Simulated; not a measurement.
Single-point calculation, with input and output: GaAs

The run: single-point calculation of GaAs (P4/mmm, 8 atoms in the cell). Method and program: DFT PBE, scalar-relativistic, plane waves, PAW, no spin polarisation.

The structure was made by swapping elements on the sites of another compound; it need not be a known phase. It belongs to a series of runs on one base structure; here: CuAu (L1_0) type (P4/mmm, No. 123); cell x4.

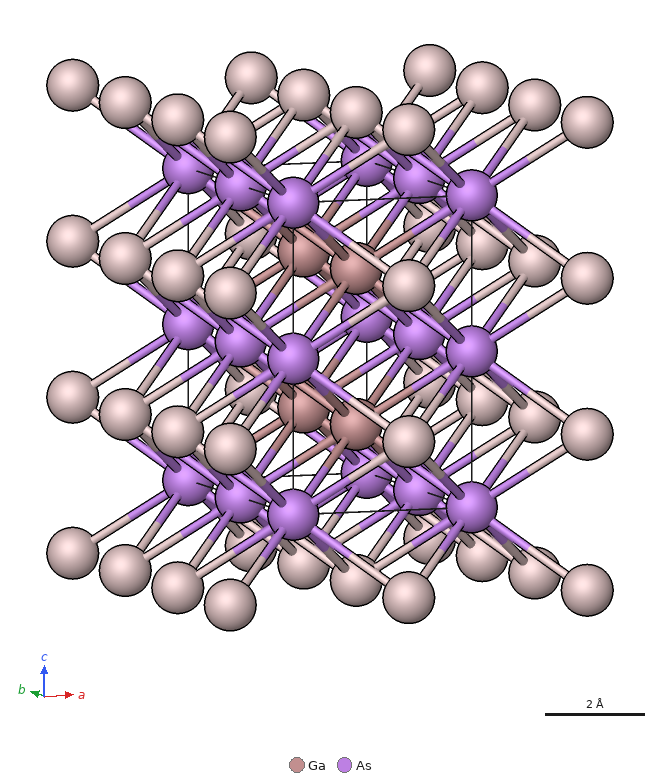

**Figure 1.** The input geometry (ball-and-stick view of the cell of the calculation, seen slightly off an axis; neighbours outside the cell are drawn fainter).

**Results in brief**

- outcome: converged
- space group (tolerance 0.01 Å): P4/mmm (123)
- electrons treated: 112
- free energy: −34555.1958 eV
- Fermi energy: 10.770 eV
- gap on the k-point mesh: none (metallic)
- pressure: −0.09 GPa
- largest force (length of the vector): under 0.001 eV/Å
- hardware: 1 thread of Intel Xeon (Granite Rapids), 192 GiB of memory available, shared host
- wall time: 7.4 s
- peak memory: 0.55 GiB

**Input**
```yaml
crystal:
  lattice:
    - [0.0, 0.0, 3.833972865]
    - [6.3591416474, 0.0, 0.0]
    - [0.0, 6.3591416474, 0.0]
  atoms:
    - { symbol: Ga, position: [0.5, 0.25, 0.25] }
    - { symbol: Ga, position: [0.5, 0.25, 0.75] }
    - { symbol: Ga, position: [0.5, 0.75, 0.25] }
    - { symbol: Ga, position: [0.5, 0.75, 0.75] }
    - { symbol: As, position: [0.0, 0.0, 0.5] }
    - { symbol: As, position: [0.0, 0.0, 0.0] }
    - { symbol: As, position: [0.0, 0.5, 0.5] }
    - { symbol: As, position: [0.0, 0.5, 0.0] }
basis:
  ecutwfc: 420
kpoints:
  mp_grid: { grid: [6, 4, 4] }
hamiltonian:
  xc: pbe
scf:
  occupations: { method: gaussian, width: 0.1 }
output:
  forces: true
  stress: true
  eigenvalues: true
```

Launch command:
```bash
dft run input.yaml --threads 1 --pin off --max-ram 2560MiB --backend cpu --events-out ev --progress --plain --runs-dir out
```

**Log**
```
Engine: dft, x86_64-unknown-linux-gnu
Pseudopotentials: kind: paw
Pseudopotential: Ga, paw, valence charge 13, recommended cutoff 420 eV (normal), Ga.paw
Pseudopotential: As, paw, valence charge 15, recommended cutoff 420 eV (normal), As.paw
Functional definition: PBE
  parameter kappa = 0.804
  parameter beta = 0.06672455060314922
  exchange = pbe_x(kappa = kappa, mu = beta*pi^2/3)
  correlation = pbe_c(beta = beta)
Crystal: 8 atoms, lattice volume = 155.041 Å³
Basis set: ecut = 420 eV, 3057 PW (Γ), exchange–correlation on 54×90×90 points (8 copies of the dense FFT grid, shifted against one another)
Bands: 68, of which v1, the nominal top of the filled ones, is band 56 counted from 1 (55 counted from 0)
Symmetry: 64 space group operations
Space group: P4/mmm (ITA 123), of the structure as read, at distance tolerance 5.4e-5 Å
k-points: 24 of 96
Non-local potential: Ga, projectors of the file, l = 0: 2, l = 1: 2, l = 2: 3, l = 3: 1
Non-local potential: As, projectors of the file, l = 0: 2, l = 1: 2, l = 2: 3, l = 3: 1
PAW form: soft (Blöchl's): semilocal exchange-correlation on the pseudo side does not see the compensation charge
PAW one-centre angular grid: Ga, 590 points (default); XC on 64 Gauss nodes
PAW one-centre angular grid: As, 590 points (default); XC on 64 Gauss nodes
Initial density: superposition of atomic densities (neutral atoms: chi_scale 0, normalization atom), corrected by the library's trained network
Initial wavefunctions: pseudopotential atomic-orbital guess
Functional: x = pbe(κ = 0.804, μ = 0.2195149727645171), c = pbe(β = 0.06672455060314922)
SCF iter   1: F=—  HF=-34555.199322 eV  |F-HF|=—  |Δ(HF+E_count)|=         —  Δρ=1.64e-3  dr2=5.63e-3  ethr=1.77e-3  ⟨swp⟩=5.5  Hψ=5648  notcnv=0  defer=3
preconditioner: auto → Resta (q_TF=auto, 2.584 Å⁻¹)  ε∞=4.4  [insulator: Δε(μ)=0.122 eV  Ē_g=13.670 eV  σ=0.100 eV  W_gap=0.59  n_scr=46 (ndim 8)  ℏωp=25.3 eV  f_vac=0.000  D(μ)=1.52/eV (n_scr^D=4)  ε∞_Penn≈4.4]
SCF iter   2: F=—  HF=-34555.196267 eV  |F-HF|=—  |Δ(HF+E_count)|=   3.06e-3  Δρ=8.40e-4  dr2=2.07e-3  ethr=5.03e-6  ⟨swp⟩=2.0  Hψ=2368  notcnv=0  defer=3
SCF iter   3: F=—  HF=-34555.195968 eV  |F-HF|=—  |Δ(HF+E_count)|=   2.99e-4  Δρ=4.49e-4  dr2=2.88e-4  ethr=1.85e-6  ⟨swp⟩=2.0  Hψ=2389  notcnv=0  defer=1
automatic band count: iteration 3 solves 66 bands in place of 68: the levels show a gap, and the empty bands left out lie too high to hold charge; the band table lists the bands solved (type scf.n_extra_bands for more)
SCF iter   4: F=—  HF=-34555.195832 eV  |F-HF|=—  |Δ(HF+E_count)|=   1.36e-4  Δρ=1.43e-4  dr2=1.58e-5  ethr=2.57e-7  ⟨swp⟩=2.0  Hψ=2390  notcnv=0  defer=1
SCF iter   5: F=—  HF=-34555.195824 eV  |F-HF|=—  |Δ(HF+E_count)|=   7.61e-6  Δρ=4.36e-5  dr2=1.67e-6  ethr=1.41e-8  ⟨swp⟩=2.5  Hψ=2981  notcnv=0  defer=1
SCF iter   6: F=—  HF=-34555.195824 eV  |F-HF|=—  |Δ(HF+E_count)|=   3.93e-7  Δρ=8.28e-6  dr2=9.64e-8  ethr=8.93e-11  ⟨swp⟩=6.0  Hψ=7310  notcnv=0
SCF iter   7: F=-34555.195824 eV  HF=-34555.195824 eV  |F-HF|=5.92e-9  |Δ(HF+E_count)|=   7.19e-8  Δρ=2.07e-6  dr2=6.48e-9  ethr=8.61e-11  ⟨swp⟩=4.0  Hψ=5656  notcnv=0
SCF 1 converged in 7 iterations: F = -34555.195824 eV  dr2 = 6.48e-9
  greatest PAW one-centre occupation: 0.999 electrons in one spin orbital (limit 2), on the As atom at site 7 (counted from 0), in its partial waves of l = 2
```

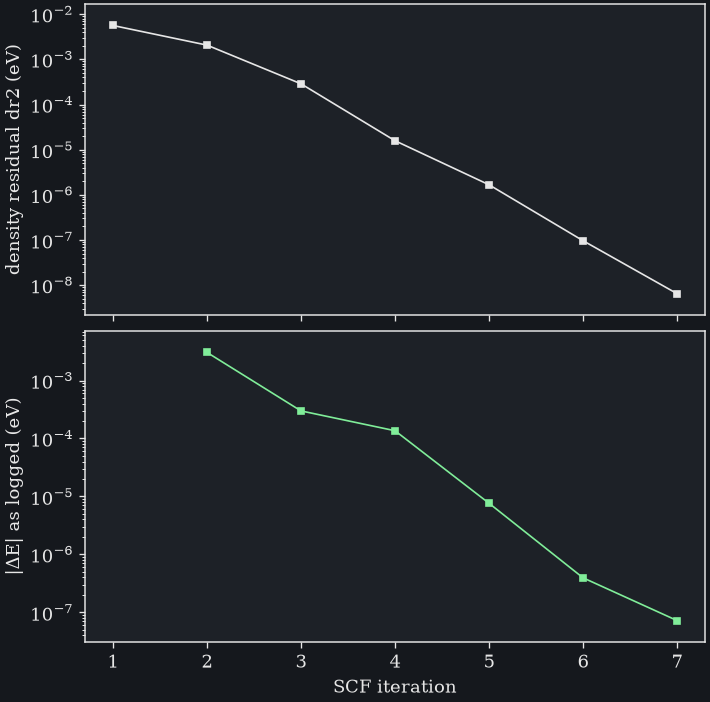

**Figure 2.** Convergence of the self-consistent field: density residual dr2 and size of the energy change against the SCF iteration. The residual falls at every step.

```
SCF converged after 7 iterations
Free energy (F): -34555.195824 eV
Harris-Foulkes:  -34555.195824 eV  (|F-HF|=5.92e-9)
Internal energy: -34555.188465 eV  (E = F + TS)
E sigma→0 (E₀):  -34555.192145 eV
Entropy (-TS):   -0.007359 eV (-0.920 meV/atom)
Fermi energy:    10.770329 eV
--- Per-component energies (eV) ---
  E_band       = -1001.512174
  E_kinetic    = 864.861549
  E_local      = -13127.579279  (includes V_loc(G=0)·N_el)
  E_nonlocal   = -994.451338
  E_hartree    = 6746.292375
  E_xc         = -593.751039
  E_vxc        = -548.239721  (∫ρ·V_xc dr)
  E_paw        = -15279.116263  (= ΣΔE_a)
  E_vpaw       = -688.683619  (= ΣTr[D̂ρ^β])
  E_aug_tail   = -0.000489  (compensation charges beyond the density's cutoff)
  E_ewald      = -12171.443983
  E_smearing   = -0.007359  (= −TS)
  E_closure    = -0.000000  (closes the sum)
  Σ components = -34555.195824   (vs F -34555.195824, Δ=0.00e0)
--- Forces (eV/Å), atoms counted from 1 ---
  atom   1  Ga     0.00000000     0.00000000     0.00000000
  atom   2  Ga     0.00000000     0.00000000     0.00000000
  atom   3  Ga     0.00000000     0.00000000     0.00000000
  atom   4  Ga     0.00000000     0.00000000     0.00000000
  atom   5  As    -0.00000000    -0.00000000     0.00000000
  atom   6  As    -0.00000000    -0.00000000     0.00000000
  atom   7  As     0.00000000    -0.00000000    -0.00000000
  atom   8  As     0.00000000    -0.00000000    -0.00000000
  max |Σ_I F_I| component: 5.98e-27 eV/Å
--- Stress (GPa, compression-positive) ---
        0.072539       0.000000      -0.000000
        0.000000       0.072539      -0.000000
       -0.000000      -0.000000      -0.419752
  P = ⅓ Tr σ = -0.0916 GPa (-0.916 kbar)
--- Band table (eV; the first three rows and the last of 24) ---
  k-point 0: bands = ["-25.2665", "-25.2611", "-25.2553", "-25.2553", "-25.2540", "-25.2540", "-25.2506", "-25.2391", "-25.2161", "-25.2161", "-25.2156", "-25.2156", "-25.2108", "-25.2108", "-25.2104", "-25.2104", "-25.2035", "-25.1974", "-25.1974", "-25.1937", "-4.1914", "-4.1798", "-4.1321", "-4.1321", "-4.1227", "-4.1104", "-4.1104", "-4.0907", "-4.0907", "-4.0742", "-4.0742", "-4.0406", "-4.0394", "-4.0394", "-4.0343", "-4.0343", "-4.0338", "-4.0338", "-4.0239", "-3.9673", "-2.7104", "-0.4648", "-0.4648", "1.5230", "2.8668", "2.8668", "5.9927", "5.9927", "7.0247", "7.3509", "7.8531", "10.4659", "10.4659", "11.3468", "11.3468", "11.7787", "11.8701", "11.8701", "12.2236", "12.2236", "13.2594", "13.2594", "13.3311", "13.3311", "15.3746", "15.3746"]
  k-point 1: bands = ["-25.2646", "-25.2602", "-25.2562", "-25.2557", "-25.2546", "-25.2517", "-25.2513", "-25.2411", "-25.2161", "-25.2157", "-25.2154", "-25.2149", "-25.2116", "-25.2111", "-25.2108", "-25.2104", "-25.2027", "-25.1984", "-25.1970", "-25.1944", "-4.1760", "-4.1671", "-4.1354", "-4.1149", "-4.1128", "-4.1075", "-4.1002", "-4.0936", "-4.0934", "-4.0824", "-4.0669", "-4.0506", "-4.0500", "-4.0467", "-4.0422", "-4.0386", "-4.0346", "-4.0313", "-4.0301", "-3.9841", "-2.5049", "-1.0385", "-0.2619", "1.0757", "3.0896", "3.8105", "4.8583", "6.8382", "7.0560", "8.0842", "8.5393", "9.7525", "10.2750", "10.6099", "10.6156", "10.9086", "11.5261", "11.5466", "11.9632", "12.8799", "13.1439", "13.4981", "13.9701", "14.3530", "14.6250", "15.0423"]
  k-point 2: bands = ["-25.2600", "-25.2600", "-25.2582", "-25.2582", "-25.2529", "-25.2529", "-25.2463", "-25.2463", "-25.2159", "-25.2159", "-25.2135", "-25.2135", "-25.2130", "-25.2130", "-25.2106", "-25.2106", "-25.2007", "-25.2007", "-25.1958", "-25.1958", "-4.1464", "-4.1464", "-4.1365", "-4.1365", "-4.1005", "-4.1005", "-4.0872", "-4.0872", "-4.0753", "-4.0753", "-4.0719", "-4.0719", "-4.0624", "-4.0624", "-4.0492", "-4.0492", "-4.0366", "-4.0366", "-4.0146", "-4.0146", "-1.9086", "-1.9086", "0.3065", "0.3065", "3.7583", "3.7583", "5.6479", "5.6479", "8.7519", "8.7519", "8.7543", "8.7543", "9.8349", "9.8349", "10.6023", "10.6023", "11.0231", "11.0231", "12.1104", "12.1104", "13.6571", "13.6571", "14.1951", "14.1951", "14.7338", "14.7338"]
  k-point 23: bands = ["-25.2555", "-25.2555", "-25.2555", "-25.2555", "-25.2529", "-25.2529", "-25.2529", "-25.2529", "-25.2139", "-25.2139", "-25.2139", "-25.2139", "-25.2138", "-25.2138", "-25.2138", "-25.2138", "-25.1964", "-25.1964", "-25.1964", "-25.1964", "-4.1267", "-4.1267", "-4.1267", "-4.1267", "-4.0873", "-4.0873", "-4.0873", "-4.0873", "-4.0821", "-4.0821", "-4.0821", "-4.0821", "-4.0771", "-4.0771", "-4.0771", "-4.0771", "-4.0416", "-4.0416", "-4.0416", "-4.0416", "0.0039", "0.0039", "0.0039", "0.0039", "3.7666", "3.7666", "3.7666", "3.7666", "8.3980", "8.3980", "8.3980", "8.3980", "9.3667", "9.3667", "9.3667", "9.3667", "10.4574", "10.4574", "10.4574", "10.4574", "12.0748", "12.0748", "12.0748", "12.0748", "16.6509", "16.6509"]
```

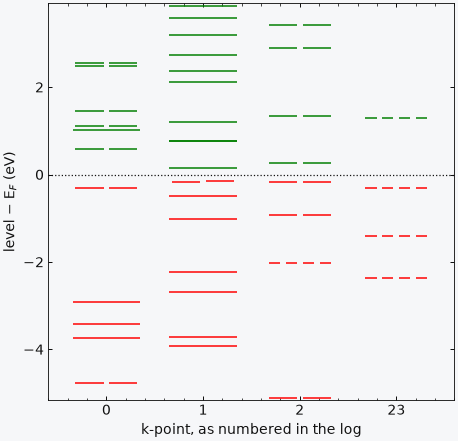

**Figure 3.** Kohn–Sham levels near the Fermi level (dotted) at the few k-points that the log prints; levels within 0.02 eV of each other stand side by side. The system is metallic on the full mesh.
